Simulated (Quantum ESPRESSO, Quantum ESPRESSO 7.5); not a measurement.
**ZnS/Si(110) interfaces: a series in the in-plane cubic lattice constant**

Wanted: a table for ZnS/Si(110) interfaces against the in-plane cubic lattice constant, and what can be fitted to it.

Calculated with Quantum ESPRESSO 7.5; plane-wave DFT, PBE, GBRV ultrasoft pseudopotentials.

## (1) Set-up

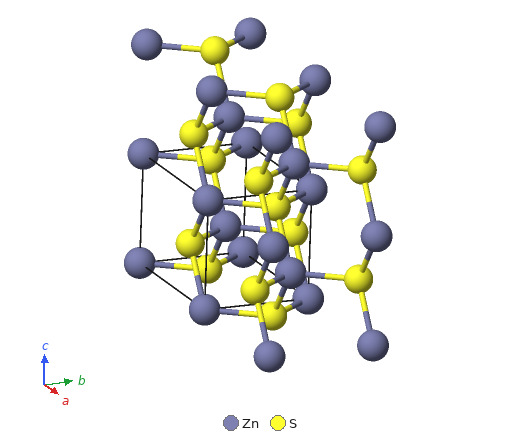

Start, viewed from the side, with the c axis up; zinc blue, sulfur yellow. 2×1×2 cells are drawn. Some periodic images of atoms are drawn too.

Set-up: Each bulk cell keeps the common in-plane lattice and relaxes along the normal and in its atoms; the superlattice is stacked from these relaxed cells and held, so that both halves are the crystals whose edges are computed. Edges are hung on the mean electrostatic potential over one period in the middle of each half. Fermi-Dirac smearing of 0.002 Ry; edges are taken by band count, which loses its meaning where this level closes a crystal's gap.

Members 5.439, 5.453, 5.467 and 5.481 took the same steps and show in the table alone.

## (2) Relaxing cell and ions, 5.41 Å

What the set-up leaves free in this member is relaxed.

Input file m0.first.relax.in:

```
&control
  prefix = 'm0.first.relax'
  outdir = './out'
  pseudo_dir = './pseudo'
  nstep = 70
  forc_conv_thr = 0.0004
  calculation = 'vc-relax'
/
&system
  ibrav = 0
  nat = 4
  ntyp = 2
  ecutwfc = 48
  ecutrho = 240
  occupations = 'smearing'
  smearing = 'fd'
  degauss = 0.002
/
&electrons
  conv_thr = 1e-09
  mixing_beta = 0.4
  electron_maxstep = 120
/
&ions
/
&cell
  cell_dofree = 'z'
  press_conv_thr = 0.4
/
ATOMIC_SPECIES
  Zn  65.3800  zn_pbe_v1.uspp.F.UPF
  S   32.0600  s_pbe_v1.4.uspp.F.UPF
CELL_PARAMETERS angstrom
  5.41000000000000 0.00000000000000 0.00000000000000
  0.00000000000000 3.82544768621922 0.00000000000000
  0.00000000000000 0.00000000000000 3.87823886428905
ATOMIC_POSITIONS crystal
  Zn  0.000000000000 0.000000000000 0.000000000000
  S   0.250000000000 0.500000000000 0.000000000000
  Zn  0.500000000000 0.500000000000 0.500000000000
  S   0.750000000000 0.000000000000 0.500000000000
K_POINTS automatic
  3 4 4 0 0 0
```

Run with:

```bash
$ OMP_NUM_THREADS=1 mpirun -n 4 pw.x -nk 2 -in m0.first.relax.in > m0.first.relax.out
```

What it wrote:

```text
Program PWSCF v.7.5 starts
[citation notice left out]

     Parallel version (MPI & OpenMP), running on       4 processor cores
     Number of MPI processes:                 4
     Threads/MPI process:                     1

     MPI processes distributed on     1 nodes
[...]
Current dimensions of program PWSCF are:
     Max number of different atomic species (ntypx) = 10
     Max number of k-points (npk) =  40000
     Max angular momentum in pseudopotentials (lmaxx) =  4
     Found identity + ( -0.5000 -0.5000 -0.5000) symmetry
     This is a supercell, fractional translations are disabled
     Message from routine setup:
     using ibrav=0 with symmetry is DISCOURAGED, use correct ibrav instead

     K-points division:     npool     =       2
     R & G space division:  proc/nbgrp/npool/nimage =       2
     Subspace diagonalization in iterative solution of the eigenvalue problem:
     a serial algorithm will be used

     Parallelization info
     --------------------
     sticks:   dense  smooth     PW     G-vecs:    dense   smooth      PW
     Min         704     561    166                17018    12179    1990
     Max         705     562    167                17019    12180    1991
     Sum        1409    1123    333                34037    24359    3981

     Using Slab Decomposition

     bravais-lattice index     =            0
     lattice parameter (alat)  =      10.2234  a.u.
     unit-cell volume          =     541.6399 (a.u.)^3
     number of atoms/cell      =            4
     number of atomic types    =            2
     number of electrons       =        52.00
     number of Kohn-Sham states=           31
     kinetic-energy cutoff     =      48.0000  Ry
     charge density cutoff     =     240.0000  Ry
     scf convergence threshold =      1.0E-09
     mixing beta               =       0.4000
     number of iterations used =            8  plain     mixing
     energy convergence thresh.=      1.0E-04
     force convergence thresh. =      4.0E-04
     press convergence thresh. =      4.0E-01
     Exchange-correlation=  SLA  PW   PBX  PBC
                           (   1   4   3   4   0   0   0)
     nstep                     =           70

     celldm(1)=  10.223418  celldm(2)=   0.000000  celldm(3)=   0.000000
     celldm(4)=   0.000000  celldm(5)=   0.000000  celldm(6)=   0.000000

     crystal axes: (cart. coord. in units of alat)
               a(1) = (   1.000000   0.000000   0.000000 )
               a(2) = (   0.000000   0.707107   0.000000 )
               a(3) = (   0.000000   0.000000   0.716865 )

     reciprocal axes: (cart. coord. in units 2 pi/alat)
               b(1) = (  1.000000  0.000000  0.000000 )
               b(2) = (  0.000000  1.414214  0.000000 )
               b(3) = (  0.000000  0.000000  1.394963 )

     PseudoPot. # 1 for Zn read from file:
     ./pseudo/zn_pbe_v1.uspp.F.UPF
     Pseudo is Ultrasoft, Zval = 20.0
     Generated by new atomic code, or converted to UPF format
     Using radial grid of  943 points,  6 beta functions with:
                l(1) =   0
                l(2) =   0
                l(3) =   1
                l(4) =   1
                l(5) =   2
                l(6) =   2
     Q(r) pseudized with  8 coefficients,  rinner =    1.100   1.100   1.100
                                                       1.100   1.100

     PseudoPot. # 2 for S  read from file:
     ./pseudo/s_pbe_v1.4.uspp.F.UPF
     Pseudo is Ultrasoft + core correction, Zval =  6.0
     Generated by new atomic code, or converted to UPF format
     Using radial grid of  907 points,  6 beta functions with:
                l(1) =   0
                l(2) =   0
                l(3) =   1
                l(4) =   1
                l(5) =   2
                l(6) =   2
     Q(r) pseudized with  8 coefficients,  rinner =    1.300   1.300   1.300
                                                       1.300   1.300

     atomic species   valence    mass     pseudopotential
     Zn               20.00    65.38000     Zn( 1.00)
     S                 6.00    32.06000     S ( 1.00)

      4 Sym. Ops. (no inversion) found

   Cartesian axes

     site n.     atom                  positions (alat units)
         1        Zn     tau(   1) = (   0.0000000   0.0000000   0.0000000  )
         2        S      tau(   2) = (   0.2500000   0.3535534   0.0000000  )
         3        Zn     tau(   3) = (   0.5000000   0.3535534   0.3584324  )
         4        S      tau(   4) = (   0.7500000   0.0000000   0.3584324  )

     number of k points=    18  Fermi-Dirac smearing, width (Ry)=  0.0020
                       cart. coord. in units 2pi/alat
        k(    1) = (   0.0000000   0.0000000   0.0000000), wk =   0.0416667
        k(    2) = (   0.0000000   0.0000000   0.3487408), wk =   0.0833333
        k(    3) = (   0.0000000   0.0000000  -0.6974815), wk =   0.0416667
        k(    4) = (   0.0000000   0.3535534   0.0000000), wk =   0.0833333
        k(    5) = (   0.0000000   0.3535534   0.3487408), wk =   0.1666667
        k(    6) = (   0.0000000   0.3535534  -0.6974815), wk =   0.0833333
        k(    7) = (   0.0000000  -0.7071068   0.0000000), wk =   0.0416667
        k(    8) = (   0.0000000  -0.7071068   0.3487408), wk =   0.0833333
        k(    9) = (   0.0000000  -0.7071068  -0.6974815), wk =   0.0416667
        k(   10) = (   0.3333333   0.0000000   0.0000000), wk =   0.0833333
[...]
k(   18) = (   0.3333333  -0.7071068  -0.6974815), wk =   0.0833333

     Dense  grid:    34037 G-vectors     FFT dimensions: (  54,  36,  40)

     Smooth grid:    24359 G-vectors     FFT dimensions: (  45,  32,  36)

     Estimated max dynamical RAM per process >      50.23 MB

     Estimated total dynamical RAM >     192.62 MB

     Initial potential from superposition of free atoms

     starting charge      51.9996, renormalised to      52.0000
     Starting wfcs are   34 randomized atomic wfcs

     total cpu time spent up to now is        0.8 secs

     per-process dynamical memory:    44.9 Mb

     Self-consistent Calculation

     iteration #  1     ecut=    48.00 Ry     beta= 0.40
     Davidson diagonalization with overlap
     ethr =  1.00E-02,  avg # of iterations =  4.7

     Threshold (ethr) on eigenvalues was too large:
     Diagonalizing with lowered threshold

     Davidson diagonalization with overlap
     ethr =  4.07E-04,  avg # of iterations =  2.0

     total cpu time spent up to now is        2.1 secs

     total energy              =    -971.49808682 Ry
     estimated scf accuracy    <       0.21042561 Ry

[...]
ethr =  1.00E-06,  avg # of iterations =  4.0

     Threshold (ethr) on eigenvalues was too large:
     Diagonalizing with lowered threshold

     Davidson diagonalization with overlap
     ethr =  1.48E-09,  avg # of iterations =  5.4

     total cpu time spent up to now is       17.1 secs

     total energy              =    -971.54096609 Ry
     estimated scf accuracy    <       0.00000123 Ry

[...]
iteration #  7     ecut=    48.00 Ry     beta= 0.40
[...]
End of self-consistent calculation

[...]
the Fermi energy is     7.5406 ev

!    total energy              =    -971.54096616 Ry
     estimated scf accuracy    <          1.6E-12 Ry
     smearing contrib. (-TS)   =      -0.00000000 Ry
     internal energy E=F+TS    =    -971.54096616 Ry

     The total energy is F=E-TS. E is the sum of the following terms:
     one-electron contribution =    -913.03290379 Ry
     hartree contribution      =     470.00698051 Ry
     xc contribution           =    -101.38313725 Ry
     ewald contribution        =    -427.13190563 Ry

     convergence has been achieved in   7 iterations

     Forces acting on atoms (cartesian axes, Ry/au):

     atom    1 type  1   force =    -0.00092049    0.00000000    0.00000000
     atom    2 type  2   force =     0.00092054    0.00000000    0.00000000
     atom    3 type  1   force =    -0.00092073    0.00000000    0.00000000
     atom    4 type  2   force =     0.00092069    0.00000000    0.00000000

     Total force =     0.001841     Total SCF correction =     0.000004

     Computing stress (Cartesian axis) and pressure

          total   stress  (Ry/bohr**3)                   (kbar)     P=        3.59
   0.00002178   0.00000000   0.00000000            3.20        0.00        0.00
   0.00000000   0.00006681   0.00000000            0.00        9.83        0.00
   0.00000000   0.00000000  -0.00001541            0.00        0.00       -2.27

     Energy error            =      3.6E-05 Ry
     Gradient error          =      9.2E-04 Ry/Bohr
     Cell gradient error     =      2.3E+00 kbar

     number of scf cycles    =   3
     number of bfgs steps    =   2

     enthalpy           old  =    -971.5409304331 Ry
     enthalpy           new  =    -971.5409661558 Ry

     CASE: enthalpy          _new < enthalpy          _old

     new trust radius        =       0.0055465887 bohr
     new conv_thr            =            1.0E-11 Ry

     new unit-cell volume =    539.57818 a.u.^3 (    79.95724 Ang^3 )
     density =      4.04724 g/cm^3

CELL_PARAMETERS (angstrom)
   5.410000000   0.000000000   0.000000000
   0.000000000   3.825447686   0.000000000
   0.000000000   0.000000000   3.863476232

ATOMIC_POSITIONS (crystal)
Zn              -0.0008467619        0.0000000000        0.0000000000
S                0.2508467505        0.5000000000        0.0000000000
Zn               0.4991533025        0.5000000000        0.5000000000
S                0.7508467088        0.0000000000        0.5000000000

[...]
NEW-OLD atomic charge density approx. for the potential
     New effective cutoffs (rho, wfc):  241.62   48.32

     total cpu time spent up to now is       22.0 secs

     per-process dynamical memory:    58.0 Mb

[...]
!    total energy              =    -971.54097654 Ry
[...]
Total force =     0.000107     Total SCF correction =     0.000007
[...]
Self-consistent Calculation

     iteration #  1     ecut=    48.00 Ry     beta= 0.40
     Davidson diagonalization with overlap
     c_bands:  1 eigenvalues not converged
     ethr =  1.00E-06,  avg # of iterations = 17.6

     total cpu time spent up to now is       31.6 secs

     total energy              =    -971.49835088 Ry
     estimated scf accuracy    <       0.21275674 Ry

[...]
iteration # 13     ecut=    48.00 Ry     beta= 0.40
[...]
End of self-consistent calculation

          k = 0.0000 0.0000 0.0000 (  2989 PWs)   bands (ev):

  -118.2811-118.2811 -72.4525 -72.4519 -72.4499 -72.4496 -72.4495 -72.4492
    -6.4792  -5.2620   0.2688   0.2805   0.2858   0.2861   0.6128   0.6188
     0.7678   0.7680   0.8415   0.9839   2.0810   4.3316   4.4324   6.5447
     6.5838   6.5945   8.6175   9.9789  10.6203  12.8848  12.9514

          k = 0.0000 0.0000 0.3501 (  3030 PWs)   bands (ev):

  -118.2811-118.2811 -72.4524 -72.4521 -72.4498 -72.4497 -72.4497 -72.4496
    -6.1928  -5.2921   0.2940   0.3301   0.3474   0.3724   0.5547   0.6642
     0.7540   0.7777   0.8037   1.1016   2.0195   3.5061   4.5860   4.8326
     5.7337   6.3928  10.2504  10.7571  12.3850  12.6691  13.4338

          k = 0.0000 0.0000-0.7001 (  3040 PWs)   bands (ev):

  -118.2811-118.2811 -72.4523 -72.4523 -72.4498 -72.4498 -72.4497 -72.4497
    -5.6076  -5.6076   0.4081   0.4081   0.4350   0.4350   0.5668   0.5668
     0.7560   0.7560   0.8184   0.8184   2.6596   2.6596   4.1137   4.1137
     5.7066   5.7066  11.4028  11.4028  13.2128  13.2128  13.8758

          k = 0.0000 0.3536 0.0000 (  3022 PWs)   bands (ev):

  -118.2811-118.2811 -72.4523 -72.4521 -72.4499 -72.4499 -72.4496 -72.4494
    -6.1851  -5.2827   0.2950   0.3269   0.3495   0.3693   0.5586   0.6666
     0.7521   0.7792   0.8018   1.1091   2.0274   3.5482   4.6165   4.7448
     5.7599   6.3425  10.1893  10.6118  12.5565  12.6631  13.3317

          k = 0.0000 0.3536 0.3501 (  3023 PWs)   bands (ev):

  -118.2811-118.2811 -72.4523 -72.4521 -72.4499 -72.4498 -72.4497 -72.4495
    -5.9293  -5.2604   0.2412   0.4179   0.4251   0.4292   0.5557   0.7121
     0.7295   0.7313   0.8038   1.1544   2.0483   3.8799   3.9167   4.0132
     5.3636   5.3766  11.0225  11.1404  12.2488  12.5304  14.3692

          k = 0.0000 0.3536-0.7001 (  3038 PWs)   bands (ev):

  -118.2811-118.2811 -72.4522 -72.4522 -72.4499 -72.4499 -72.4497 -72.4497
    -5.4462  -5.4462   0.3352   0.3352   0.5150   0.5150   0.5868   0.5868
     0.8120   0.8120   0.8622   0.8622   2.5310   2.5310   4.2671   4.2671
     4.7098   4.7098  11.1968  11.1968  11.5519  11.5519  14.5977

[...]
the Fermi energy is     7.5685 ev

!    total energy              =    -971.54092034 Ry
     estimated scf accuracy    <          6.0E-12 Ry
     smearing contrib. (-TS)   =      -0.00000000 Ry
     internal energy E=F+TS    =    -971.54092034 Ry

     The total energy is F=E-TS. E is the sum of the following terms:
     one-electron contribution =    -912.73532383 Ry
     hartree contribution      =     469.88409852 Ry
     xc contribution           =    -101.38506905 Ry
     ewald contribution        =    -427.30462598 Ry

     convergence has been achieved in  13 iterations

     Forces acting on atoms (cartesian axes, Ry/au):

     atom    1 type  1   force =    -0.00005391    0.00000000    0.00000000
     atom    2 type  2   force =     0.00005406    0.00000000    0.00000000
     atom    3 type  1   force =    -0.00005431    0.00000000    0.00000000
     atom    4 type  2   force =     0.00005417    0.00000000    0.00000000

     Total force =     0.000108     Total SCF correction =     0.000001

     Computing stress (Cartesian axis) and pressure

          total   stress  (Ry/bohr**3)                   (kbar)     P=        4.36
   0.00002592   0.00000000   0.00000000            3.81        0.00        0.00
   0.00000000   0.00006319   0.00000000            0.00        9.30        0.00
   0.00000000   0.00000000  -0.00000028            0.00        0.00       -0.04

[...]
=------------------------------------------------------------------------------=
   JOB DONE.
=------------------------------------------------------------------------------=
```

Run time: 41 s. Hardware: 4 MPI ranks of Arm Neoverse V1, shared host; peak memory 0.35 GiB.

Relaxation path:

```csv
step,energy less that of the first step (eV),largest force (eV/Å),volume (Å³)
1,0.0000,0.0701,80.26
2,-0.0007,0.0495,80.16
3,-0.0012,0.0237,80.05
4,-0.0013,0.0014,79.96
5,-0.0006,0.0014,79.96
```

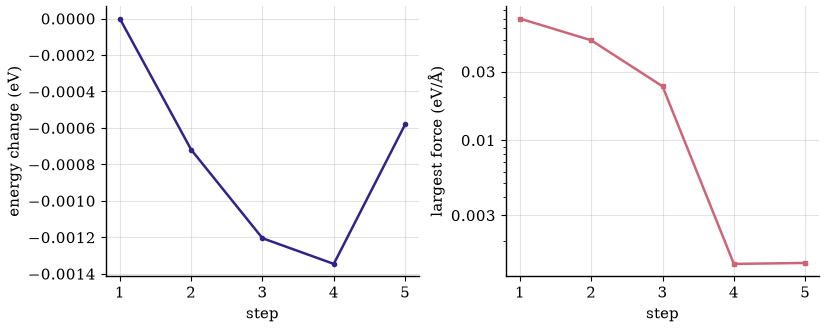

Energy and largest force along the relaxation.

```csv
cell as run,before,after,change
a (Å),5.410,5.410,+0.0 %
b (Å),3.825,3.825,-0.0 %
c (Å),3.878,3.863,-0.4 %
volume (Å³/atom),20.07,19.99,-0.4 %
```

The relaxed structure:

```xyz
4
Lattice="5.4100 0.0000 0.0000 0.0000 3.8254 0.0000 0.0000 0.0000 3.8635" Properties=species:S:1:pos:R:3 pbc="T T T"
Zn   -0.0046    0.0000    0.0000
S     1.3571    1.9127    0.0000
Zn    2.7004    1.9127    1.9317
S     4.0621    0.0000    1.9317
```

 The last row is no step: it is a fresh SCF in the final cell with a new plane-wave basis, +1 meV from the row before.

This step gave:

* free energy: -13218.4876 eV
* Fermi energy: 7.569 eV

(Continued in part 2 of 10.)

[Logs are printed without paths, hosts, clocks, repeated set-up lines and the standing remarks that a program may print on its own settings, such as how far it seeks lower states.]

[Hosts, paths, dates, database ids (printed as entryN), source tags and the programs' standing remarks are cut or masked in the printed files.]

[Maps of the electrostatic potential energy from the unnamed code leave out the sawtooth potential of an applied field or a dipole correction, so their vacuum need not be flat; planar profiles and work functions include it.]
